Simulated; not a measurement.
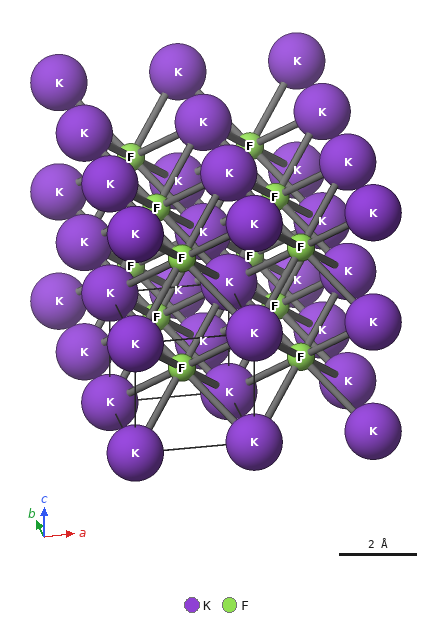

The input geometry (ball-and-stick view of the cell of the calculation, repeated 2 × 3 × 2, seen at an oblique angle). Near neighbours in the crystal (not all of them lie inside the picture): K has 8 F at 2.75 Å; F has 8 K at 2.75 Å.

Band-structure calculation, with input and output: KF

- system: KF (P4/mmm, 2 atoms in the cell)
- method: DFT, PBE, plane waves, PAW, no spin polarisation

The structure was built on a prototype by a generator. The geometry comes from this level: r2SCAN (a point of a series of strains). It belongs to a series of runs on one base structure; here: uniaxial_z strain -0.7%.

## Input file
```yaml
crystal:
  lattice:
    - [3.1788706815, 0.0, 0.0]
    - [0.0, 3.1788706815, 0.0]
    - [0.0, 0.0, 3.1563006997]
  atoms:
    - { symbol: K, position: [0.0, 0.0, 0.0] }
    - { symbol: F, position: [0.5, 0.5, 0.5] }
kpoints:
  mp_grid: { grid: [8, 8, 8] }
  band_path:
    path: [[0.0, 0.0, 0.0], [0.0, 0.5, 0.0], [0.5, 0.5, 0.0], [0.5, 0.5, 0.5]]
    npoints: 1
hamiltonian:
  xc: pbe
scf:
  occupations: { method: fermi_dirac, width: 0.02 }
  n_extra_bands: 4
output:
  forces: true
  stress: true
  eigenvalues: true
  write_density: true
  write_potential: true
  elf: true
  volumetric_format: npy
```

Launch command:
```bash
dft run input.yaml --threads 4 --pin off --max-ram 3686MiB --backend cpu --events-out ev --progress --plain --runs-dir out
```

## Log
```
scf.n_extra_bands = 4 over 8 filled bands (N_el = 16.0): the run solves 12 bands
Engine: dft, aarch64-unknown-linux-gnu
Pseudopotentials: kind: paw
Pseudopotential: K, paw, valence charge 9, recommended cutoff 420 eV (normal), K.paw
Pseudopotential: F, paw, valence charge 7, recommended cutoff 420 eV (normal), F.paw
Functional definition: PBE
  parameter kappa = 0.804
  parameter beta = 0.06672455060314922
  exchange = pbe_x(kappa = kappa, mu = beta*pi^2/3)
  correlation = pbe_c(beta = beta)
Crystal: 2 atoms, lattice volume = 31.895 Å³
Basis set: ecut = 420 eV, 619 PW (Γ), exchange–correlation on 48×48×48 points (8 copies of the dense FFT grid, shifted against one another)
Bands: 12, of which v1, the nominal top of the filled ones, is band 8 counted from 1 (7 counted from 0)
Symmetry: 16 space group operations
Space group: P4/mmm (ITA 123), of the structure as read, at distance tolerance 3.2e-5 Å
k-points: 75 of 512
Non-local potential: K, projectors of the file, l = 0: 3, l = 1: 2, l = 2: 2
Non-local potential: F, projectors of the file, l = 0: 2, l = 1: 2, l = 2: 1
PAW form: soft (Blöchl's): semilocal exchange-correlation on the pseudo side does not see the compensation charge
PAW one-centre angular grid: K, 110 points (default); XC on 64 Gauss nodes
PAW one-centre angular grid: F, 110 points (default); XC on 64 Gauss nodes
Initial density: superposition of atomic densities (neutral atoms: chi_scale 0, normalization atom), corrected by the library's trained network
Initial wavefunctions: pseudopotential atomic-orbital guess
Functional: x = pbe(κ = 0.804, μ = 0.2195149727645171), c = pbe(β = 0.06672455060314922)
SCF iter   1: F=—  HF=-2348.571732 eV  |F-HF|=—  |Δ(HF+E_count)|=         —  Δρ=1.18e-3  dr2=5.12e-4  ethr=1.77e-3  ⟨swp⟩=6.3  Hψ=5944  notcnv=0
preconditioner: auto → none  [insulator: Δε(μ)=6.809 eV  Ē_g=18.004 eV  σ=0.020 eV  W_gap=1.00  n_scr=6 (ndim 8)  ℏωp=24.6 eV  f_vac=0.000  D(μ)=0.00/eV (n_scr^D=0)  ε∞_Penn≈2.9]
SCF iter   2: F=—  HF=-2348.571216 eV  |F-HF|=—  |Δ(HF+E_count)|=   5.16e-4  Δρ=5.45e-4  dr2=8.57e-5  ethr=3.20e-6  ⟨swp⟩=2.0  Hψ=2313  notcnv=0
SCF iter   3: F=—  HF=-2348.571092 eV  |F-HF|=—  |Δ(HF+E_count)|=   1.25e-4  Δρ=3.22e-4  dr2=1.29e-5  ethr=5.36e-7  ⟨swp⟩=2.0  Hψ=1506  notcnv=0
SCF iter   4: F=—  HF=-2348.571101 eV  |F-HF|=—  |Δ(HF+E_count)|=   9.56e-6  Δρ=1.72e-4  dr2=9.31e-6  ethr=8.06e-8  ⟨swp⟩=2.0  Hψ=1425  notcnv=0
SCF iter   5: F=—  HF=-2348.571101 eV  |F-HF|=—  |Δ(HF+E_count)|=   2.33e-7  Δρ=5.56e-5  dr2=7.56e-7  ethr=5.82e-8  ⟨swp⟩=2.1  Hψ=1425  notcnv=0
SCF iter   6: F=-2348.571101 eV  HF=-2348.571101 eV  |F-HF|=3.89e-9  |Δ(HF+E_count)|=   2.26e-7  Δρ=5.84e-6  dr2=6.05e-9  ethr=6.25e-10  ⟨swp⟩=5.1  Hψ=4828  notcnv=0
SCF 1 converged in 6 iterations: F = -2348.571101 eV  dr2 = 6.05e-9
  greatest PAW one-centre occupation: 0.988 electrons in one spin orbital (limit 2), on the K atom at site 0 (counted from 0), in its partial waves of l = 0
```

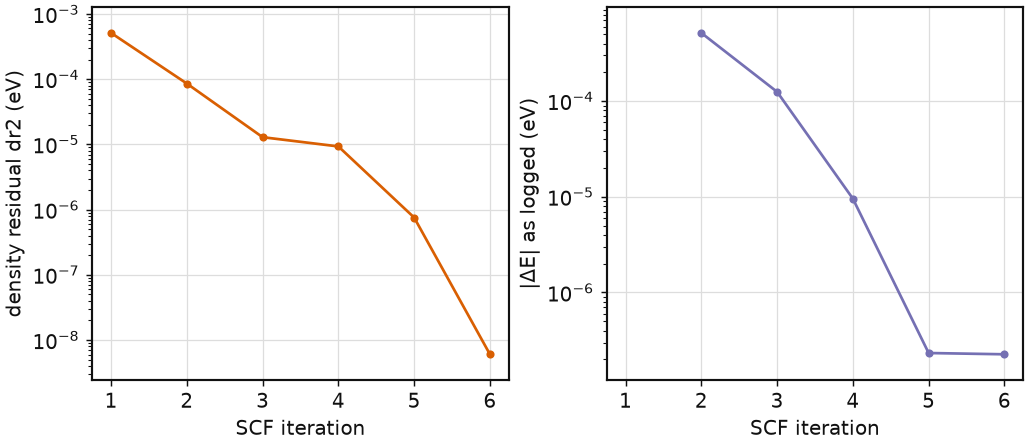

Convergence of the self-consistent field: density residual dr2 and size of the energy change against the SCF iteration. The residual falls at every step.

```
NSCF: frozen V_eff on 4 k-points
SCF converged after 6 iterations
Free energy (F): -2348.571101 eV
Harris-Foulkes:  -2348.571101 eV  (|F-HF|=3.89e-9)
Internal energy: -2348.571101 eV  (E = F + TS)
E sigma→0 (E₀):  -2348.571101 eV
Fermi energy:    6.795179 eV
--- Per-component energies (eV) ---
  E_band       = -101.583944
  E_kinetic    = 462.842435
  E_local      = -977.136551  (includes V_loc(G=0)·N_el)
  E_nonlocal   = 85.982525
  E_hartree    = 345.452009
  E_xc         = -216.685286
  E_vxc        = -269.418286  (∫ρ·V_xc dr)
  E_paw        = -982.239455  (= ΣΔE_a)
  E_vpaw       = -94.762361  (= ΣTr[D̂ρ^β])
  E_aug_tail   = 0.002058  (compensation charges beyond the density's cutoff)
  E_ewald      = -1066.788837
  E_smearing   = -0.000000  (= −TS)
  E_closure    = -0.000000  (closes the sum)
  Σ components = -2348.571101   (vs F -2348.571101, Δ=0.00e0)
--- Forces (eV/Å), atoms counted from 1 ---
  atom   1  K      0.00000000     0.00000000     0.00000000
  atom   2  F      0.00000000    -0.00000000    -0.00000000
  max |Σ_I F_I| component: 3.01e-29 eV/Å
--- Stress (GPa, compression-positive) ---
        3.050641       0.000000      -0.000000
        0.000000       3.050641       0.000000
       -0.000000       0.000000       3.716792
  P = ⅓ Tr σ = 3.2727 GPa (32.727 kbar)
--- Band table (eV; the first three rows and the last of 75) ---
  k-point 0: bands = ["-23.4942", "-15.6316", "-6.4228", "-6.4228", "-6.4002", "3.2927", "3.2927", "3.3183", "10.2063", "11.7222", "11.7395", "17.4319"]
  k-point 1: bands = ["-23.4687", "-15.6388", "-6.5335", "-6.4015", "-6.4015", "3.0896", "3.2717", "3.2717", "10.6509", "11.8528", "12.1465", "17.2150"]
  k-point 2: bands = ["-23.4063", "-15.6584", "-6.8378", "-6.3494", "-6.3494", "2.5969", "3.2185", "3.2185", "11.7096", "12.2015", "13.2153", "16.6676"]
  k-point 74: bands = ["-23.0577", "-15.4424", "-7.1321", "-7.0926", "-7.0926", "2.1477", "2.1535", "2.1535", "14.1093", "14.1093", "14.1913", "19.0908"]
```

## File bands.tsv
```
# k_distance	band_0	band_1	band_2	band_3	band_4	band_5	band_6	band_7	band_8	band_9	band_10	band_11
# fermi_ev = 6.795179
# lock_threshold_ev = 1e-6
# [0, 0, 0] at k_distance = 0.000000
# [0, 0.5, 0] at k_distance = 0.988273
# [0.5, 0.5, 0] at k_distance = 1.976546
# [0.5, 0.5, 0.5] at k_distance = 2.971886
# levels_relative_to = fermi_ev
# free_energy_ev = -2348.571101
# largest_residual_norms_ev = 6.134e-4 5.658e-4 2.003e-4 5.712e-4 5.427e-4 5.925e-4 8.027e-4 7.044e-4 7.574e-4 1.410e-3 7.011e-4 7.943e-4
0.000000	-30.289390	-22.426772	-13.217999	-13.217999	-13.195377	-3.502491	-3.502491	-3.476877	3.411131	4.926972	4.944312	10.636697
0.988273	-30.120363	-22.492814	-13.991710	-13.075980	-13.056382	-4.792427	-3.661834	-3.626430	5.981962	6.428226	8.231367	9.296195
1.976546	-29.985970	-22.339326	-14.154072	-14.154072	-12.959764	-4.084205	-4.084205	-3.443008	5.283229	5.791533	8.728480	8.728480
2.971886	-29.852869	-22.237540	-13.927282	-13.887807	-13.887807	-4.647476	-4.641705	-4.641705	7.314114	7.314114	7.396099	12.295637
```

## File rho_z.tsv
```
# z_ang	rho[e/angstrom^3]
# format = dft-planar-average/11
# lattice	3.178870681	0.000000000	0.000000000
# lattice	0.000000000	3.178870681	0.000000000
# lattice	0.000000000	0.000000000	3.156300700
# sites	2
# site	19	0.000000000	0.000000000	0.000000000
# site	9	1.589435341	1.589435341	1.578150350
0.000000	7.010134e-1
0.131513	6.798053e-1
0.263025	6.156175e-1
0.394538	5.144156e-1
0.526050	3.979865e-1
0.657563	2.975179e-1
0.789075	2.392951e-1
0.920588	2.377818e-1
1.052100	3.051309e-1
1.183613	4.518313e-1
1.315125	6.518186e-1
1.446638	8.285140e-1
1.578150	8.990211e-1
1.709663	8.285140e-1
1.841175	6.518186e-1
1.972688	4.518313e-1
2.104200	3.051309e-1
2.235713	2.377818e-1
2.367226	2.392951e-1
2.498738	2.975179e-1
2.630251	3.979865e-1
2.761763	5.144156e-1
2.893276	6.156175e-1
3.024788	6.798053e-1
```

## File v_z.tsv
```
# z_ang	v_es[eV]	v_tot[eV]
# format = dft-planar-average/11
# xc	pbe
# density_cutoff_ev	1680
# datasets	K=:simpson_from_first_knot:soft	F=:simpson_from_first_knot:soft
# lattice	3.178870681	0.000000000	0.000000000
# lattice	0.000000000	3.178870681	0.000000000
# lattice	0.000000000	0.000000000	3.156300700
# sites	2
# site	19	0.000000000	0.000000000	0.000000000
# site	9	1.589435341	1.589435341	1.578150350
0.000000	-2.141590e0	-1.280029e1
0.131513	-1.832840e0	-1.225399e1
0.263025	-9.007800e-1	-1.105151e1
0.394538	5.651402e-1	-9.272024e0
0.526050	2.436618e0	-6.949255e0
0.657563	4.393287e0	-4.594075e0
0.789075	6.165004e0	-2.496388e0
0.920588	7.045869e0	-1.576016e0
1.052100	6.649639e0	-2.109553e0
1.183613	5.789328e0	-3.290896e0
1.315125	4.934887e0	-4.358601e0
1.446638	4.357495e0	-5.076103e0
1.578150	4.172725e0	-5.429983e0
1.709663	4.357495e0	-5.076103e0
1.841175	4.934887e0	-4.358601e0
1.972688	5.789328e0	-3.290896e0
2.104200	6.649639e0	-2.109553e0
2.235713	7.045869e0	-1.576016e0
2.367226	6.165004e0	-2.496388e0
2.498738	4.393287e0	-4.594075e0
2.630251	2.436618e0	-6.949255e0
2.761763	5.651402e-1	-9.272024e0
2.893276	-9.007800e-1	-1.105151e1
3.024788	-1.832840e0	-1.225399e1
```

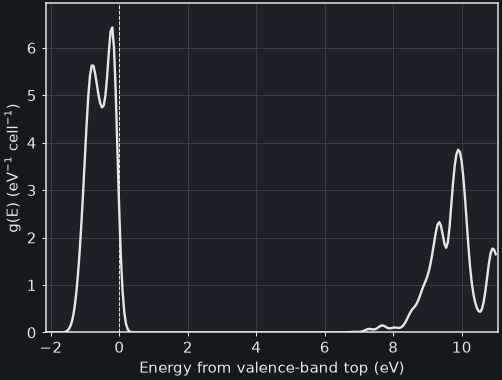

Density of states (the curve is built from the levels of the k mesh with Gaussians 0.3 eV wide, which also blur the band edges), with energies from the valence-band top. There is a gap of 6.85 eV on the k-point mesh. Small ripples come from the finite k-point mesh.

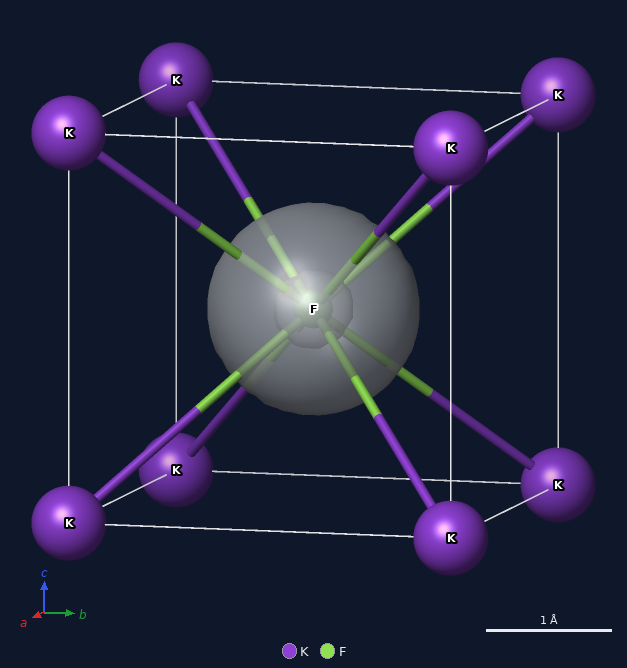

Isosurface of the ELF at 0.7 (grey), seen slightly off an axis. Core shells and regions of very low density are left out. Sticks mark near contacts. The outline is the cell set on symmetry axes. Along the contacts the grid gives the following. K–F (2.75 Å): the ELF is about 0.05 at the midpoint, as expected for two separate closed shells. The fields are those of the smooth PAW valence density.

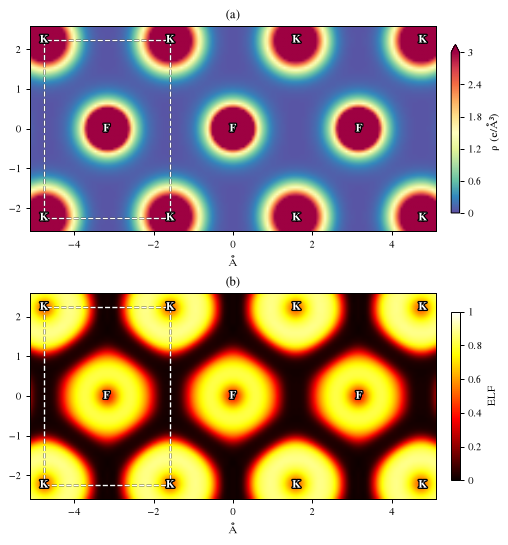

(a) valence charge density (pseudo); (b) electron localisation function on the (011) plane of the conventional cell. The plane passes through K and F nuclei. K–F (2.75 Å): ρ is about 0.1 e/Å³ halfway; the ELF is about 0.05 at the midpoint (ionic bonding with no shared pair). Away from the nuclei the density in this plane falls to 0.04 e/Å³ at its lowest. The strong features right at K lie inside the PAW spheres (semicore, d or f shells) and say nothing about bonding.

## Results in brief

```json
{"quantity": "outcome", "value": "converged"}
{"quantity": "space group (tolerance 0.01 Å)", "value": "P4/mmm (123)"}
{"quantity": "electrons treated", "value": "16"}
{"quantity": "free energy", "value": "−2348.5711 eV"}
{"quantity": "Fermi energy", "value": "6.795 eV"}
{"quantity": "gap on the k-point mesh", "value": "6.85 eV"}
{"quantity": "pressure", "value": "3.27 GPa"}
{"quantity": "largest force (length of the vector)", "value": "under 0.001 eV/Å"}
{"quantity": "hardware", "value": "4 threads of Arm Neoverse V2, 24 GiB of memory available, shared host"}
{"quantity": "wall time", "value": "0.66 s (CPU time 2.2 s)"}
{"quantity": "peak memory", "value": "0.29 GiB"}
```
